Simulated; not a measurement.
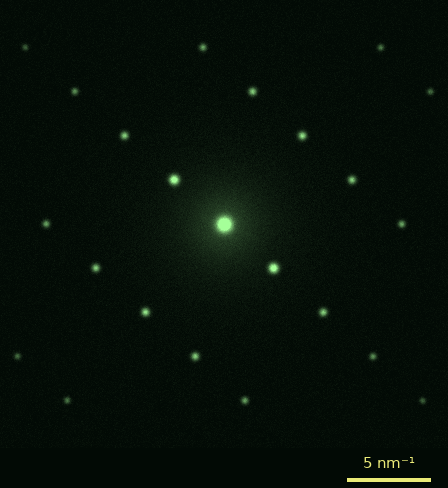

Computed electron diffraction pattern, 200 kV, single scattering only, B = 1 Å².

Phase: W, space group P6_3/mmc (No. 194), a = 2.81 Å, c = 9.98 Å (hexagonal axes). Structure: the end point of a relaxation with DFT, BLYP, plane waves (420 eV) with PAW, scalar-relativistic; the starting structure was generated, so it need not be a known form of this composition.

```cif
data_structure
_symmetry_space_group_name_H-M 'P6_3/mmc'
_symmetry_Int_Tables_number 194
_cell_length_a 2.8119
_cell_length_b 2.8119
_cell_length_c 9.9829
_cell_angle_alpha 90.000
_cell_angle_beta 90.000
_cell_angle_gamma 120.000
_cell_volume 68.36
loop_
_atom_site_label
_atom_site_type_symbol
_atom_site_symmetry_multiplicity
_atom_site_Wyckoff_symbol
_atom_site_fract_x
_atom_site_fract_y
_atom_site_fract_z
_atom_site_occupancy
W1 W 2 a 0.00000 0.00000 0.00000 1
W2 W 2 c 0.33333 0.66667 0.25000 1
```

Q: Which low-index zone axis gives this pattern?

A: The spots form a rectangular net whose two shortest vectors correspond to d = 2.50 Å and 1.41 Å, 90.0° apart. They index as 0 0 4 and 1 -2 0, so the zone axis is [210] (or an equivalent direction of <210>). The zone [102] gives nearly the same net, so geometry alone does not settle it; this pattern was computed for [210].

Q: Which reflections of this zone are missing, and why?

A: A glide plane extinguishes reflections such as 1 -2 -1, 1 -2 1, 1 -2 -3; a screw axis and a glide plane both extinguish reflections such as 0 0 1, 0 0 3, 0 0 5; reflections such as 0 0 2, 0 0 6, 1 -2 -2 are allowed by the space group alone, but for these atoms absent or too weak to see.

The BLYP relaxation behind this (4 atoms in its input) took 21 s of wall time on 2 threads (processor not recorded). The program was a development build.
